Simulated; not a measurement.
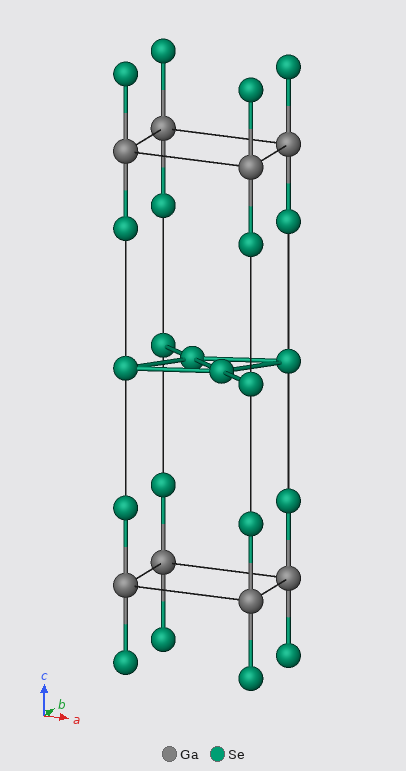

This ball-and-stick model is shown slightly off an axis. The parallelepiped is the conventional unit cell. Finite groups of bonded atoms are drawn whole. Cell: a = 4.81 Å, b = 4.81 Å, c = 12.35 Å, α = 90.00°, β = 90.00°, γ = 120.00°.

Starting structure: a random cell made by a generator, so it need not be a real form of the compound. Earlier steps of the study, as a rule a relaxation of our own, may have changed the cell and positions, so they can lie some per cent off the listed ones. The program was used for an electronic-structure calculation on it.

> State composition, symmetry and coordination.

Formula: GaSe5. Space group: P6/mmm (No. 191). Lattice: primitive hexagonal. It has 6 atoms to the cell (1 Ga, 5 Se). Within bonding distance, the neighbour counts come to Ga 2 and Se 1 to 6 (mean 4.0).

Setup: DFT PBE, scalar-relativistic, plane waves, PAW; plane-wave cutoff 420 eV, a 12×12×4 sampling of the Brillouin zone, Gaussian smearing of 0.1 eV, no spin polarisation.

> What does the calculation say: metal or gapped?

No gap: in this calculation bands cross the Fermi level.

> How are the electrons shared out in a Bader analysis?

Ga +0.76 e; Se -0.40 to +0.02 e.

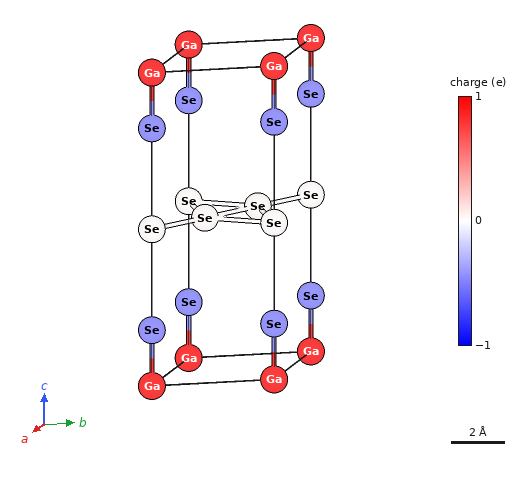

The atoms coloured by those charges. The run's cell of 6 atoms is drawn.

> Are forces and stress small enough to call this relaxed?

Yes. All forces vanish to within 0.01 eV/Å. The pressure is 0.0 GPa, close to zero.

Timing: the PBE single point behind this (6 atoms in its input) took 2.8 min on one thread of Arm Neoverse V2, with a peak memory of 1.3 GiB. Launch command: `dft run input.yaml --threads 1 --pin off --max-ram 2560MiB --backend cpu --events-out ev --progress --plain --runs-dir out`. The host was shared with other jobs. The program was a development build.
